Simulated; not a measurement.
Consider LaCoO$_{3}$.

The calculation's input:

```
crystal:
  lattice:
    - [3.8776909706, 0.0, 0.0]
    - [0.0, 3.8776909706, 0.0]
    - [0.0, 0.0, 3.8776909706]
  atoms:
    - { symbol: La, position: [0.0, 0.0, 0.0] }
    - { symbol: Co, position: [0.5, 0.5, 0.5], spin: 4.0, spin_axis: [0.0, 0.0, 1.0] }
    - { symbol: O, position: [0.0, 0.5, 0.5] }
    - { symbol: O, position: [0.5, 0.5, 0.0] }
    - { symbol: O, position: [0.5, 0.0, 0.5] }
basis:
  ecutwfc: 420
  ecutrho_ratio: 4
kpoints:
  mp_grid: { grid: [6, 6, 6] }
hamiltonian:
  xc: pbe
  hubbard: { sites: [{ species: Co, l: d, u_eff: 3.3 }] }
scf:
  occupations: { method: gaussian, width: 0.05 }
  lower_state_search: "off"
output:
  forces: true
  stress: true
  eigenvalues: true
  populations: true
  hubbard: { sites: [{ species: La, l: f }, { species: Co, l: d }] }
  dos: { projected: true, de: 0.02 }
  write_density: true
  write_potential: true
  elf: true
  volumetric_format: npy
magnetization:
  noncollinear: true
  spin_orbit: true
checkpoint:
  read: start.run
  write: ck
  compress: false
  write_wavefunctions: false
  write_every: 100000
```

Launched as:

```sh
dft run input.yaml --threads 4 --pin off --max-ram 8192MiB --backend cpu --events-out ev --progress --plain --runs-dir out
```

Space group Pm-3m; started from the perovskite prototype; Hubbard U of 3.3 eV on Co d only.

All numbers below come from DFT PBE+U, spin-orbit coupling, plane waves, PAW.

### Predict the valence pseudo-density and electron localisation function between the atoms.

Co–O (1.94 Å): the density is about 0.67 e/Å³ at the midpoint; the ELF peaks at about 0.80 in the valence shell of O, 0.6 Å from its nucleus, and is about 0.20 at the midpoint: no shared electron pair shows on this line.
La–O (2.74 Å): ρ is about 0.23 e/Å³ halfway; the ELF is about 0.10 at the midpoint (no localised pair shows between them).

### Metal or insulator at this level of theory?

It has no gap at the Fermi level in this calculation; for some compounds with open d or f shells that is a failure of the functional, or of the magnetic order tried, and not a property.

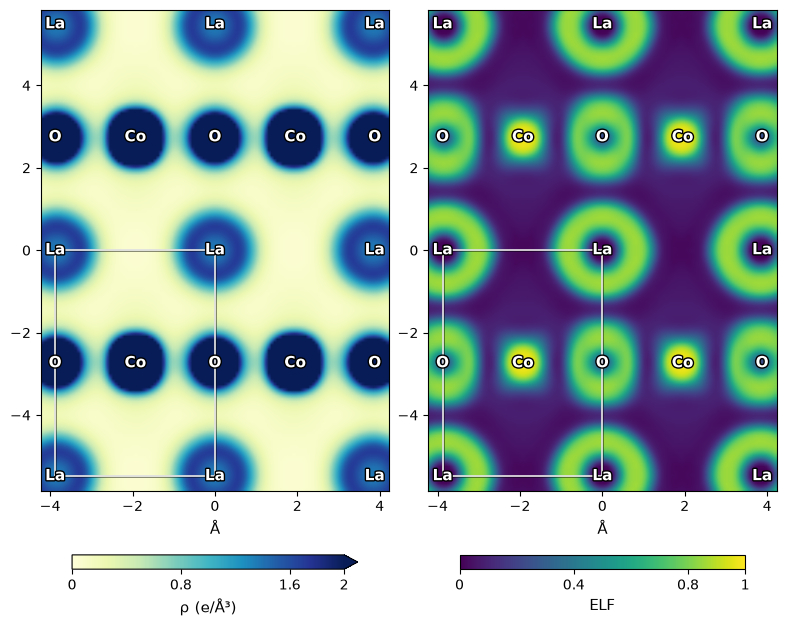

Computed valence pseudo-density and electron localisation function on the (101̄) plane of the calculation cell, in this order. 

The density is the valence pseudo-density of a PAW calculation; it isn't the true density close to the nuclei.

Cost: the PBE+U single point with spin-orbit coupling behind this (5 atoms in its input) needed 11 s on 4 threads of Intel Xeon 6975P-C (Granite Rapids), with a peak memory of 1.1 GiB. The host was shared with other jobs. The program was a development build.
